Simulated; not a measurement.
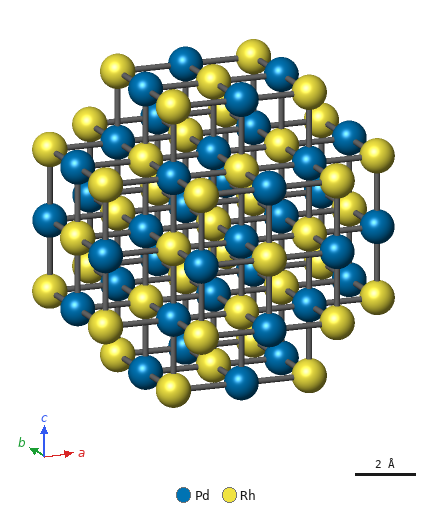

A crystal of PdRh (a generated structure, set up in Fm-3m) (coarse preliminary run), before the relaxation. The picture is a ball-and-stick view of the conventional cell (4 times the calculation's cell), seen slightly off an axis. Lengths and directions refer to the drawn axes.

Theory: DFT PBE, scalar-relativistic, plane waves, PAW.

Input file:
```yaml
crystal:
  lattice:
    - [0.0, 2.44727262, 2.44727262]
    - [2.44727262, 0.0, 2.44727262]
    - [2.44727262, 2.44727262, 0.0]
  atoms:
    - { symbol: Pd, position: [0.0, 0.0, 0.0] }
    - { symbol: Rh, position: [0.5, 0.5, 0.5] }
basis:
  ecutwfc: 420
kpoints:
  mp_grid: { grid: [6, 6, 6] }
hamiltonian:
  xc: pbe
scf:
  occupations: { method: gaussian, width: 0.1 }
  lower_state_search: "off"
output:
  forces: true
  stress: true
  eigenvalues: true
relax:
  adjacent_minimum: "off"
  f_tol: 0.04
  max_steps: 70
  cell: { stress_tol: 0.4 }
```

Command:
```bash
dft run input.yaml --threads 1 --pin off --max-ram 2560MiB --backend cpu --events-out ev --progress --plain --runs-dir out
```

Where does the relaxation end?

Answer. The atoms keep their places relative to the cell (all moves are under 0.005 Å). The drawn cell changes as follows: a = b = c 4.895 → 5.143 Å (+5.1 %); the volume changes by +16.0 %. Among the contacts that change: Pd1–Rh2 2.447 → 2.571 Å. The space group stays Fm-3m (No. 225). Over 2 accepted moves (3 points after the start) the energy falls by 212 meV per atom. All forces vanish by symmetry, so only the cell relaxes. Pressure: 33.32 GPa at the start and 0.36 GPa at the end. At 1 point the geometry stayed and the basis and grid were re-selected for the new cell (energy shift of 1.4 meV per atom at most each time). The run took 4.1 s on 1 thread of Intel(R) Xeon(R) Platinum 8259CL CPU @ 2.50GHz (Skylake/Cascade Lake), on a shared host, peak memory 0.44 GiB.

Final geometry:

```
Pd Rh
1.0
     0.00000    2.57150    2.57150
     2.57150    0.00000    2.57150
     2.57150    2.57150    0.00000
Pd Rh
1 1
Direct
  0.00000 0.00000 0.00000
  0.50000 0.50000 0.50000
```

After the run, drawn alike:

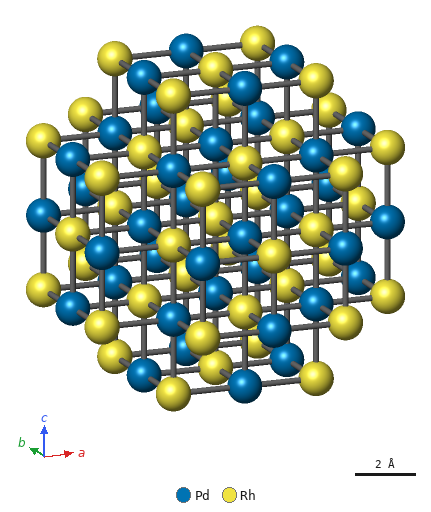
